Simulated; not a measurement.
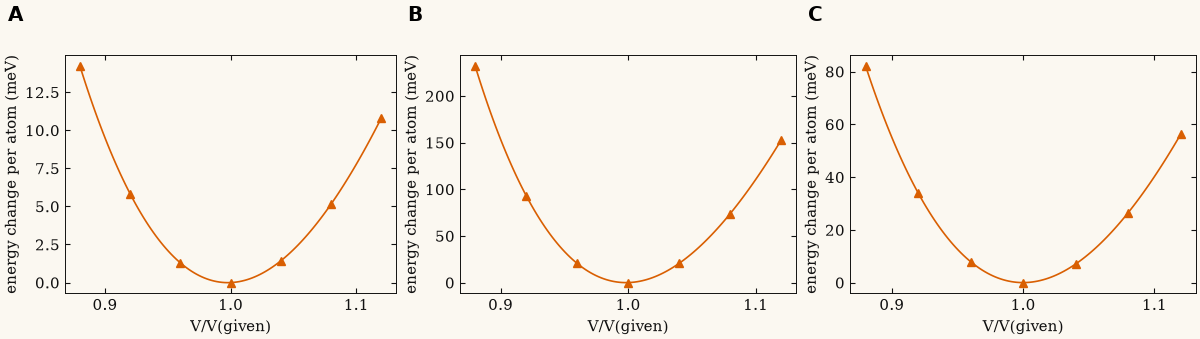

Each panel shows the energy change per atom against V/V(given) for one of these solids: B, P6/mmm (No. 191), 6.8 Å³/atom; Li, Fm-3m (No. 225), 21.1 Å³/atom; Ru, P6_3/mmc (No. 194), 14.0 Å³/atom.

Method: plane-wave DFT, scalar-relativistic PAW made under PBE with cores redone for the functional, no dispersion; the given relaxed cell is scaled uniformly, energy at zero smearing counts from the unscaled cell, pressure at the given Fermi-Dirac smearing is positive in compression. Level: revPBE, no spin polarisation.

Match the panels to the solids.

Answer. A is Li (energy change per atom from 0.00 meV to 14.22 meV, V0 21.07 Å³/atom, B0 13 GPa); B is Ru (energy change per atom from 0 meV to 232 meV, V0 13.96 Å³/atom, B0 296 GPa); C is B (energy change per atom from 0.00 meV to 82.10 meV, V0 6.775 Å³/atom, B0 221 GPa).

Timing: 21 timed runs behind this (revPBE equation of state) needed 0.57 to 5.3 s of wall time each (median 0.84 s), on 2 threads of Arm Neoverse V2 or Intel Xeon Platinum 8375C (Ice Lake). The hosts were shared, so the times are rough. The program was a development build.
